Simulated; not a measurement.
Run report: C, geometry relaxation

C (Fm-3m, 3 atoms in the cell), computed with DFT PBE, scalar-relativistic, plane waves, PAW, no spin polarisation.

The structure was made by a generator, so it may or may not be a known phase. Figures and captions count atoms from 1; the log counts them from 0 in places.

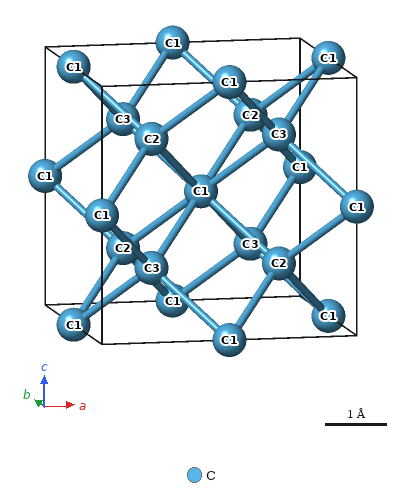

Fig. 1: The structure as given in the input (ball-and-stick view of the cell 4 times as large as that of the calculation, set on its symmetry axes, seen slightly off an axis; atoms are numbered from 1 in the order of the input). An atom can appear more than once, as a periodic image. Near neighbours in the periodic cell (some may lie outside the picture): C has 8 C at 1.88 Å; C has 4 C at 1.88 Å.

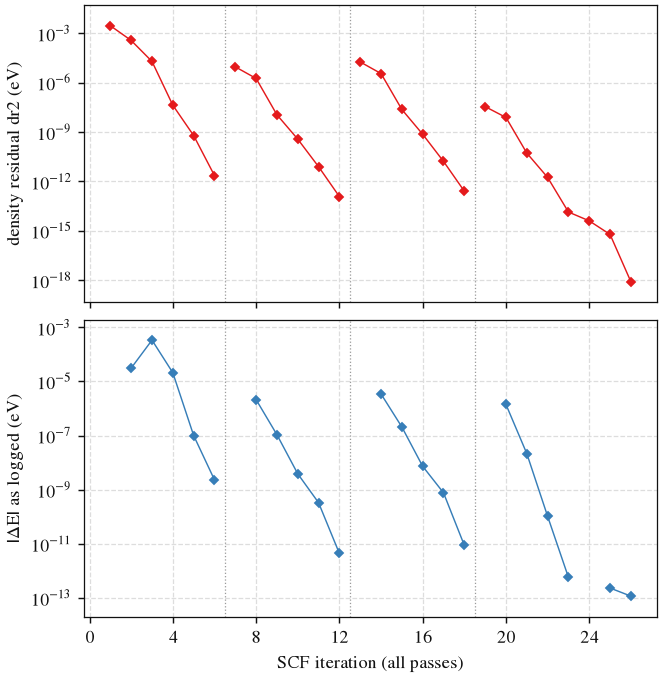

Fig. 2: Convergence of the self-consistent field: density residual dr2 and size of the energy change against the SCF iteration. The dotted lines part the SCF passes of the relaxation: geometry steps, rejected trials and re-solves on a re-selected basis. The passes take 6, 6, 6 and 8 iterations.

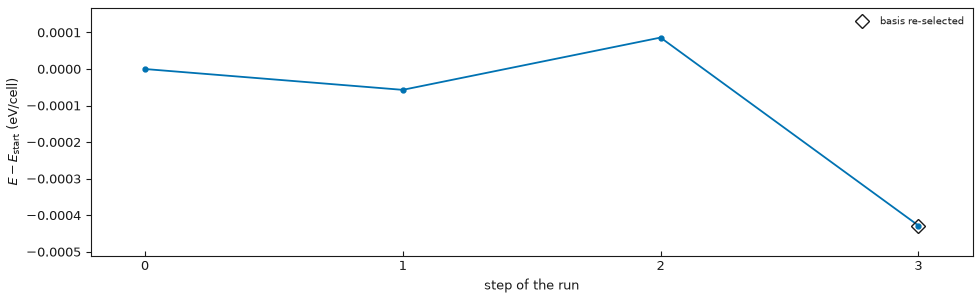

Fig. 3: Progress of the relaxation, step by step (the first geometry is step 0 here and step 1 in the log). The atoms keep their places relative to the cell (all moves are under 0.005 Å). Over 2 geometry steps the energy rises by 0.1 meV per cell of the calculation. All forces vanish by symmetry, so only the cell relaxes. Pressure: 1.06 GPa at the start and 0.04 GPa at the end. A last SCF at the same geometry on a re-selected plane-wave basis shifts the energy by −0.5 meV per cell of the calculation.

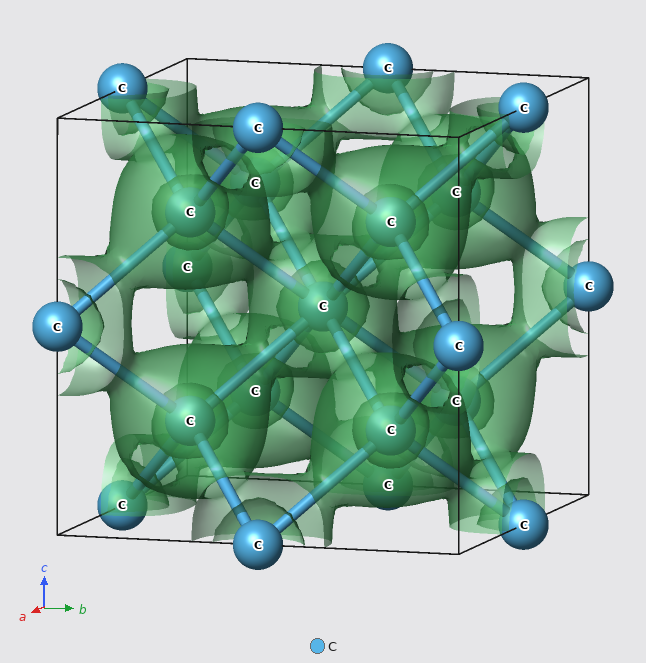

Fig. 4: Isosurface of the electron localisation function at 0.6 (green), seen slightly off an axis. Core shells and regions of very low density are left out. Sticks mark near contacts. The outline is the cell set on symmetry axes. Profiles from the grid: C–C (1.88 Å): the ELF peaks at about 0.80 between the atoms, which marks localised, shared-pair bonding. The fields are those of the smooth PAW valence density.

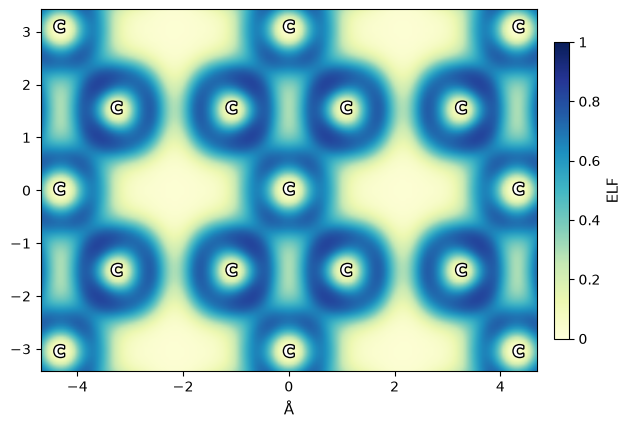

Fig. 5: Electron localisation function on the (101) plane of the conventional cell. The section cuts through C sites.

The input that produced these results follows, with the program's output.

## Input
```yaml
crystal:
  lattice:
    - [0.0, 2.1665664221, 2.1665664221]
    - [2.1665664221, 0.0, 2.1665664221]
    - [2.1665664221, 2.1665664221, 0.0]
  atoms:
    - { symbol: C, position: [0.5, 0.5, 0.5] }
    - { symbol: C, position: [0.75, 0.75, 0.75] }
    - { symbol: C, position: [0.25, 0.25, 0.25] }
basis:
  ecutwfc: 420
kpoints:
  mp_grid: { grid: [18, 18, 18] }
hamiltonian:
  xc: pbe
scf:
  occupations: { method: gaussian, width: 0.1 }
output:
  forces: true
  stress: true
  eigenvalues: true
  write_density: true
  write_potential: true
  elf: true
  volumetric_format: npy
relax:
  adjacent_minimum: "off"
  f_tol: 0.01
  max_steps: 80
  cell: { stress_tol: 0.05 }
```

Launched with:
```bash
dft run input.yaml --threads 1 --pin off --max-ram 2560MiB --backend cpu --events-out ev --progress --plain --runs-dir out
```

## What the program printed
```
Engine: dft, x86_64-unknown-linux-gnu
Pseudopotentials: kind: paw
Pseudopotential: C, paw, valence charge 4, recommended cutoff 420 eV (normal), C.paw
Functional definition: PBE
  parameter kappa = 0.804
  parameter beta = 0.06672455060314922
  exchange = pbe_x(kappa = kappa, mu = beta*pi^2/3)
  correlation = pbe_c(beta = beta)
Crystal: 3 atoms, lattice volume = 20.340 Å³
Basis set: ecut = 420 eV, 411 PW (Γ), exchange–correlation on 48×48×48 points (8 copies of the dense FFT grid, shifted against one another)
Bands: 10, of which v1, the nominal top of the filled ones, is band 6 counted from 1 (5 counted from 0)
Symmetry: 48 space group operations
Space group: Fm-3m (ITA 225), of the structure as read, at distance tolerance 2.7e-5 Å
k-points: 195 of 5832
Non-local potential: C, projectors of the file, l = 0: 2, l = 1: 2, l = 2: 1
PAW form: soft (Blöchl's): semilocal exchange-correlation on the pseudo side does not see the compensation charge
PAW one-centre angular grid: C, 110 points (default); XC on 64 Gauss nodes
Initial density: superposition of atomic densities (neutral atoms: chi_scale 0, normalization atom), corrected by the library's trained network
Initial wavefunctions: pseudopotential atomic-orbital guess
Functional: x = pbe(κ = 0.804, μ = 0.2195149727645171), c = pbe(β = 0.06672455060314922)
SCF iter   1: F=—  HF=-741.162708 eV  |F-HF|=—  |Δ(HF+E_count)|=         —  Δρ=4.89e-3  dr2=2.86e-3  ethr=1.77e-3  ⟨swp⟩=5.0  Hψ=11268  notcnv=0
preconditioner: auto → none  [metal: Δε(μ)=0.031 eV  Ē_g=11.991 eV  σ=0.100 eV  W_gap=0.18  n_scr=0 (ndim 8)  ℏωp=28.5 eV  f_vac=0.000  D(μ)=1.02/eV (n_scr^D=14)]
SCF iter   2: F=—  HF=-741.162739 eV  |F-HF|=—  |Δ(HF+E_count)|=   3.12e-5  Δρ=2.10e-3  dr2=3.64e-4  ethr=2.38e-5  ⟨swp⟩=1.4  Hψ=3744  notcnv=0
SCF iter   3: F=—  HF=-741.163077 eV  |F-HF|=—  |Δ(HF+E_count)|=   3.38e-4  Δρ=4.92e-4  dr2=1.93e-5  ethr=3.04e-6  ⟨swp⟩=2.1  Hψ=3107  notcnv=0
SCF iter   4: F=—  HF=-741.163098 eV  |F-HF|=—  |Δ(HF+E_count)|=   2.10e-5  Δρ=2.21e-5  dr2=4.23e-8  ethr=1.61e-7  ⟨swp⟩=2.5  Hψ=3130  notcnv=0
iter 5 did not close the SCF: its close was put off for the readings that it lacked (scf_convergence_deferred on its scf_iter line)
SCF iter   5: F=-741.163098 eV  HF=-741.163098 eV  |F-HF|=2.02e-9  |Δ(HF+E_count)|=   1.00e-7  Δρ=3.13e-6  dr2=6.08e-10  ethr=3.53e-10  ⟨swp⟩=2.1  Hψ=3046  notcnv=0
SCF iter   6: F=-741.163098 eV  HF=-741.163098 eV  |F-HF|=5.46e-12  |Δ(HF+E_count)|=   2.29e-9  Δρ=1.43e-7  dr2=2.26e-12  ethr=5.07e-12  ⟨swp⟩=4.6  Hψ=9642  notcnv=0
SCF 1 converged in 6 iterations: F = -741.163098 eV  dr2 = 2.26e-12
  greatest PAW one-centre occupation: 0.730 electrons in one spin orbital (limit 2), on the C atom at site 2 (counted from 0), in its partial waves of l = 0
relax step   1: F+E_penalty+E_count = -741.16309794 eV  Δ(F+E_penalty+E_count) = +0.000e0 eV  max|allowed force component| = 1.234e-17 eV/Å  Δτ_max = 0.0000 Å  P = +1.056 GPa  Ω = 20.340 Å³  (6 SCF iters, accepted)
Crystal: 3 atoms, lattice volume = 20.388 Å³
Initial density: handed on by an earlier stage of this run
Initial wavefunctions: those handed on with the density
iter 1 solved again at ethr=8.18e-8 eV; its pass at ethr=3.10e-3 eV (dr2=9.82e-6 eV) is discarded
SCF iter   1: F=—  HF=-741.163158 eV  |F-HF|=—  |Δ(HF+E_count)|=         —  Δρ=2.21e-4  dr2=9.10e-6  ethr=8.18e-8  ⟨swp⟩=1.3  Hψ=13211  notcnv=0
preconditioner: auto → none  [metal: Δε(μ)=0.025 eV  Ē_g=11.973 eV  σ=0.100 eV  W_gap=0.14  n_scr=0 (ndim 8)  ℏωp=28.5 eV  f_vac=0.000  D(μ)=1.03/eV (n_scr^D=14)]
SCF iter   2: F=—  HF=-741.163155 eV  |F-HF|=—  |Δ(HF+E_count)|=   2.12e-6  Δρ=9.64e-5  dr2=1.79e-6  ethr=7.58e-8  ⟨swp⟩=1.0  Hψ=1950  notcnv=0
iter 3 did not close the SCF: its close was put off for the readings that it lacked (scf_convergence_deferred on its scf_iter line)
SCF iter   3: F=-741.163155 eV  HF=-741.163155 eV  |F-HF|=1.03e-9  |Δ(HF+E_count)|=   1.07e-7  Δρ=8.20e-6  dr2=1.11e-8  ethr=1.50e-8  ⟨swp⟩=2.0  Hψ=3146  notcnv=0
iter 4 did not close the SCF: its close was put off for the readings that it lacked (scf_convergence_deferred on its scf_iter line)
SCF iter   4: F=-741.163155 eV  HF=-741.163155 eV  |F-HF|=2.11e-10  |Δ(HF+E_count)|=   3.83e-9  Δρ=1.70e-6  dr2=3.68e-10  ethr=9.25e-11  ⟨swp⟩=2.4  Hψ=2983  notcnv=0
iter 5 did not close the SCF: its close was put off for the readings that it lacked (scf_convergence_deferred on its scf_iter line)
SCF iter   5: F=-741.163155 eV  HF=-741.163155 eV  |F-HF|=9.09e-13  |Δ(HF+E_count)|=  3.26e-10  Δρ=2.64e-7  dr2=7.77e-12  ethr=3.06e-12  ⟨swp⟩=2.3  Hψ=3044  notcnv=0
SCF iter   6: F=-741.163155 eV  HF=-741.163155 eV  |F-HF|=2.27e-13  |Δ(HF+E_count)|=  4.32e-12  Δρ=2.55e-8  dr2=1.19e-13  ethr=1.00e-12  ⟨swp⟩=4.0  Hψ=8034  notcnv=0
SCF 2 converged in 6 iterations: F = -741.163155 eV  dr2 = 1.19e-13
relax step   2: F+E_penalty+E_count = -741.16315539 eV  Δ(F+E_penalty+E_count) = -5.745e-5 eV  max|allowed force component| = 1.850e-17 eV/Å  Δτ_max = 0.0000 Å  P = +0.617 GPa  Ω = 20.388 Å³  energy of the carried Pulay correction = -1.959e-4 eV  (6 SCF iters, dr2 threshold 3.00e-7 eV, accepted)
Crystal: 3 atoms, lattice volume = 20.457 Å³
iter 1 solved again at ethr=1.62e-7 eV; its pass at ethr=3.10e-3 eV (dr2=1.95e-5 eV) is discarded
SCF iter   1: F=—  HF=-741.163016 eV  |F-HF|=—  |Δ(HF+E_count)|=         —  Δρ=3.11e-4  dr2=1.80e-5  ethr=1.62e-7  ⟨swp⟩=1.3  Hψ=13197  notcnv=0
preconditioner: auto → none  [metal: Δε(μ)=0.020 eV  Ē_g=11.942 eV  σ=0.100 eV  W_gap=0.11  n_scr=0 (ndim 8)  ℏωp=28.4 eV  f_vac=0.000  D(μ)=1.03/eV (n_scr^D=14)]
SCF iter   2: F=—  HF=-741.163012 eV  |F-HF|=—  |Δ(HF+E_count)|=   3.44e-6  Δρ=1.35e-4  dr2=3.55e-6  ethr=1.50e-7  ⟨swp⟩=1.0  Hψ=1950  notcnv=0
iter 3 did not close the SCF: its close was put off for the readings that it lacked (scf_convergence_deferred on its scf_iter line)
SCF iter   3: F=-741.163012 eV  HF=-741.163012 eV  |F-HF|=1.18e-9  |Δ(HF+E_count)|=   2.07e-7  Δρ=1.18e-5  dr2=2.33e-8  ethr=2.96e-8  ⟨swp⟩=2.0  Hψ=3147  notcnv=0
iter 4 did not close the SCF: its close was put off for the readings that it lacked (scf_convergence_deferred on its scf_iter line)
SCF iter   4: F=-741.163012 eV  HF=-741.163012 eV  |F-HF|=5.65e-10  |Δ(HF+E_count)|=   7.26e-9  Δρ=2.44e-6  dr2=7.27e-10  ethr=1.94e-10  ⟨swp⟩=2.4  Hψ=2969  notcnv=0
iter 5 did not close the SCF: its close was put off for the readings that it lacked (scf_convergence_deferred on its scf_iter line)
SCF iter   5: F=-741.163012 eV  HF=-741.163012 eV  |F-HF|=1.02e-12  |Δ(HF+E_count)|=  7.60e-10  Δρ=3.74e-7  dr2=1.64e-11  ethr=6.06e-12  ⟨swp⟩=2.3  Hψ=3058  notcnv=0
SCF iter   6: F=-741.163012 eV  HF=-741.163012 eV  |F-HF|=0.00e0  |Δ(HF+E_count)|=  8.64e-12  Δρ=3.68e-8  dr2=2.54e-13  ethr=1.00e-12  ⟨swp⟩=4.1  Hψ=8150  notcnv=0
SCF 3 converged in 6 iterations: F = -741.163012 eV  dr2 = 2.54e-13
  greatest PAW one-centre occupation: 0.731 electrons in one spin orbital (limit 2), on the C atom at site 2 (counted from 0), in its partial waves of l = 0
relax step   3: F+E_penalty+E_count = -741.16301225 eV  Δ(F+E_penalty+E_count) = +1.431e-4 eV  max|allowed force component| = 2.014e-17 eV/Å  Δτ_max = 0.0000 Å  P = +0.005 GPa  Ω = 20.457 Å³  energy of the carried Pulay correction = -4.716e-4 eV  (6 SCF iters, dr2 threshold 3.00e-7 eV, accepted)
Initial wavefunctions: pseudopotential atomic-orbital guess (no wavefunctions were taken with the density)
iter 1 solved again at ethr=4.69e-8 eV; its pass at ethr=3.10e-3 eV (dr2=5.63e-6 eV) is discarded
SCF iter   1: F=—  HF=-741.163527 eV  |F-HF|=—  |Δ(HF+E_count)|=         —  Δρ=3.42e-5  dr2=3.48e-8  ethr=4.69e-8  ⟨swp⟩=3.0  Hψ=16849  notcnv=0
preconditioner: auto → none  [metal: Δε(μ)=0.020 eV  Ē_g=11.941 eV  σ=0.100 eV  W_gap=0.11  n_scr=0 (ndim 8)  ℏωp=28.4 eV  f_vac=0.000  D(μ)=1.03/eV (n_scr^D=14)]
SCF iter   2: F=—  HF=-741.163526 eV  |F-HF|=—  |Δ(HF+E_count)|=   1.41e-6  Δρ=1.70e-5  dr2=7.64e-9  ethr=2.90e-10  ⟨swp⟩=2.5  Hψ=3160  notcnv=0
SCF iter   3: F=—  HF=-741.163526 eV  |F-HF|=—  |Δ(HF+E_count)|=   2.15e-8  Δρ=1.16e-6  dr2=5.25e-11  ethr=6.37e-11  ⟨swp⟩=2.0  Hψ=3143  notcnv=0
iter 4 did not close the SCF: its close was put off for the readings that it lacked (scf_convergence_deferred on its scf_iter line)
SCF iter   4: F=-741.163526 eV  HF=-741.163526 eV  |F-HF|=1.36e-12  |Δ(HF+E_count)|=  1.03e-10  Δρ=9.36e-8  dr2=1.74e-12  ethr=1.00e-12  ⟨swp⟩=2.0  Hψ=3128  notcnv=0
iter 5 did not close the SCF: its close was put off for the readings that it lacked (scf_convergence_deferred on its scf_iter line)
SCF iter   5: F=-741.163526 eV  HF=-741.163526 eV  |F-HF|=0.00e0  |Δ(HF+E_count)|=  5.68e-13  Δρ=1.53e-8  dr2=1.37e-14  ethr=1.00e-12  ⟨swp⟩=1.0  Hψ=1950  notcnv=0
iter 6 did not close the SCF: its close was put off for the readings that it lacked (scf_convergence_deferred on its scf_iter line)
SCF iter   6: F=-741.163526 eV  HF=-741.163526 eV  |F-HF|=3.41e-13  |Δ(HF+E_count)|=    0.00e0  Δρ=4.37e-9  dr2=3.98e-15  ethr=1.00e-12  ⟨swp⟩=1.0  Hψ=1950  notcnv=0
iter 7 did not close the SCF: its close was put off for the readings that it lacked (scf_convergence_deferred on its scf_iter line)
SCF iter   7: F=-741.163526 eV  HF=-741.163526 eV  |F-HF|=0.00e0  |Δ(HF+E_count)|=  2.27e-13  Δρ=1.66e-9  dr2=5.96e-16  ethr=1.00e-12  ⟨swp⟩=1.0  Hψ=1950  notcnv=0
SCF iter   8: F=-741.163526 eV  HF=-741.163526 eV  |F-HF|=1.14e-13  |Δ(HF+E_count)|=  1.14e-13  Δρ=8.25e-11  dr2=7.96e-19  ethr=1.00e-12  ⟨swp⟩=2.0  Hψ=5229  notcnv=0
SCF 4 converged in 8 iterations: F = -741.163526 eV  dr2 = 7.96e-19
relax step   4: F+E_penalty+E_count = -741.16352560 eV  Δ(F+E_penalty+E_count) = -5.133e-4 eV  max|allowed force component| = 3.392e-17 eV/Å  Δτ_max = 0.0000 Å  P = +0.036 GPa  Ω = 20.457 Å³  stress off target by 3.64e-2 GPa  SCF on the basis re-selected at this cell (its energy is not comparable with the rows above)  (8 SCF iters)
basis re-selected at this cell: Δ(F+E_penalty+E_count) = -5.133e-4 eV, ΔP = +0.032 GPa vs the last step (what re-selecting the basis moved, of the pressure what is left beyond the Pulay correction that the steps carried, after the strain that the cell walked since its last selection, with what the two solves' SCF thresholds leave and, on support functions, any second-order correction that the steps lacked; it is no measure of the basis error at this ecutwfc). This SCF's stress stands 3.64e-2 GPa from its target on what of the cell is left free (relax.cell.stress_tol is 5.00e-2 GPa) and its largest allowed force component is 3.39e-17 eV/Å (relax.f_tol is 1.00e-2 eV/Å): within both
SCF converged after 8 iterations
Free energy (F): -741.163526 eV
Harris-Foulkes:  -741.163526 eV  (|F-HF|=1.14e-13)
Internal energy: -741.158372 eV  (E = F + TS)
E sigma→0 (E₀):  -741.160949 eV
Entropy (-TS):   -0.005154 eV (-1.718 meV/atom)
Fermi energy:    11.943011 eV
--- Per-component energies (eV) ---
  E_band       = 42.279780
  E_kinetic    = 246.545148
  E_local      = -159.241416  (includes V_loc(G=0)·N_el)
  E_nonlocal   = 83.175816
  E_hartree    = 30.145098
  E_xc         = -140.777066
  E_vxc        = -174.317815  (∫ρ·V_xc dr)
  E_paw        = -293.090686  (= ΣΔE_a)
  E_vpaw       = -14.172161  (= ΣTr[D̂ρ^β])
  E_aug_tail   = 0.000011  (compensation charges beyond the density's cutoff)
  E_ewald      = -507.915278
  E_smearing   = -0.005154  (= −TS)
  E_closure    = 0.000000  (closes the sum)
  Σ components = -741.163526   (vs F -741.163526, Δ=0.00e0)
--- Forces (eV/Å), atoms counted from 1 ---
  atom   1  C     -0.00000000     0.00000000     0.00000000
  atom   2  C      0.00000000     0.00000000    -0.00000000
  atom   3  C      0.00000000    -0.00000000     0.00000000
  max |Σ_I F_I| component: 1.53e-17 eV/Å
--- Stress (GPa, compression-positive) ---
        0.036370      -0.000000      -0.000000
       -0.000000       0.036370       0.000000
       -0.000000      -0.000000       0.036370
  P = ⅓ Tr σ = 0.0364 GPa (0.364 kbar)
--- Band table (eV; the first three rows and the last of 195) ---
  k-point 0: bands = ["-8.7309", "8.7444", "8.7444", "8.7444", "8.9546", "8.9546", "8.9546", "9.1449", "12.7778", "17.0294"]
  k-point 1: bands = ["-8.6718", "7.3712", "8.3080", "8.3080", "9.0017", "9.3956", "9.3956", "10.2238", "13.0276", "16.9844"]
  k-point 2: bands = ["-8.4948", "5.8023", "7.8181", "7.8181", "8.8538", "9.8833", "9.8833", "11.2039", "13.7283", "16.8963"]
  k-point 194: bands = ["-2.1650", "-1.4150", "-0.7282", "1.9599", "9.6924", "11.4060", "13.9743", "16.1080", "17.1133", "17.5841"]
--- Relaxed structure (3 steps of the walk, 3 accepted, 1 SCFs on fresh bases) ---
  F+E_penalty+E_count = -741.16352560 eV   max|allowed force component| = 3.392e-17 eV/Å   (the final SCF, on the basis selected at the relaxed cell)
  cell:  # Å, volume = 20.4569 Å³
    - [6.878752244409046e-34, 2.170716938537513, 2.170716938537513]
    - [2.170716938537513, 6.878752244409046e-34, 2.170716938537513]
    - [2.170716938537513, 2.170716938537513, -3.8215290246716928e-34]
  atoms:
    - { symbol: C, position: [0.5000000000000001, 0.5000000000000001, 0.5000000000000001] }
    - { symbol: C, position: [0.7500000000000001, 0.7500000000000001, 0.7500000000000001] }
    - { symbol: C, position: [0.25000000000000006, 0.25000000000000006, 0.25000000000000006] }
```

## Trajectory as extended XYZ (Å, eV, eV/Å), 4 frames, from step=1 to step=4
```
3
Lattice="0.0000 2.1666 2.1666 2.1666 0.0000 2.1666 2.1666 2.1666 0.0000" Properties=species:S:1:pos:R:3:forces:R:3 step=1 energy=-741.16310 pressure_GPa=1.06
C     2.1666    2.1666    2.1666    0.0000   0.0000   0.0000
C     3.2498    3.2498    3.2498    0.0000   0.0000   0.0000
C     1.0833    1.0833    1.0833    0.0000   0.0000   0.0000
3
Lattice="0.0000 2.1683 2.1683 2.1683 0.0000 2.1683 2.1683 2.1683 0.0000" Properties=species:S:1:pos:R:3:forces:R:3 step=2 energy=-741.16315 pressure_GPa=0.62
C     2.1683    2.1683    2.1683    0.0000   0.0000   0.0000
C     3.2524    3.2524    3.2524    0.0000   0.0000   0.0000
C     1.0841    1.0841    1.0841    0.0000   0.0000   0.0000
3
Lattice="0.0000 2.1707 2.1707 2.1707 0.0000 2.1707 2.1707 2.1707 0.0000" Properties=species:S:1:pos:R:3:forces:R:3 step=3 energy=-741.16301 pressure_GPa=0.00
C     2.1707    2.1707    2.1707    0.0000   0.0000   0.0000
C     3.2561    3.2561    3.2561    0.0000   0.0000   0.0000
C     1.0854    1.0854    1.0854    0.0000   0.0000   0.0000
3
Lattice="0.0000 2.1707 2.1707 2.1707 0.0000 2.1707 2.1707 2.1707 0.0000" Properties=species:S:1:pos:R:3:forces:R:3 step=4 energy=-741.16353 pressure_GPa=0.04
C     2.1707    2.1707    2.1707    0.0000   0.0000   0.0000
C     3.2561    3.2561    3.2561    0.0000   0.0000   0.0000
C     1.0854    1.0854    1.0854    0.0000   0.0000   0.0000
```

## Key numbers

| quantity | value |
| --- | --- |
| outcome | converged |
| space group (tolerance 0.01 Å) | Fm-3m (225) |
| electrons treated | 12 |
| free energy | −741.1635 eV |
| Fermi energy | 11.943 eV |
| gap on the k-point mesh | none (metallic) |
| pressure | 0.04 GPa |
| final volume | 20.46 Å³ |
| largest force (length of the vector) at the end | under 0.001 eV/Å |
| final cell | a = 3.070 Å, b = 3.070 Å, c = 3.070 Å, α = 60.00°, β = 60.00°, γ = 60.00° |
| hardware | 1 thread of Intel Xeon @ 2.50GHz (Skylake/Cascade Lake), 189 GiB of memory available, shared host |
| wall time | 24 s |
| peak memory | 0.36 GiB |
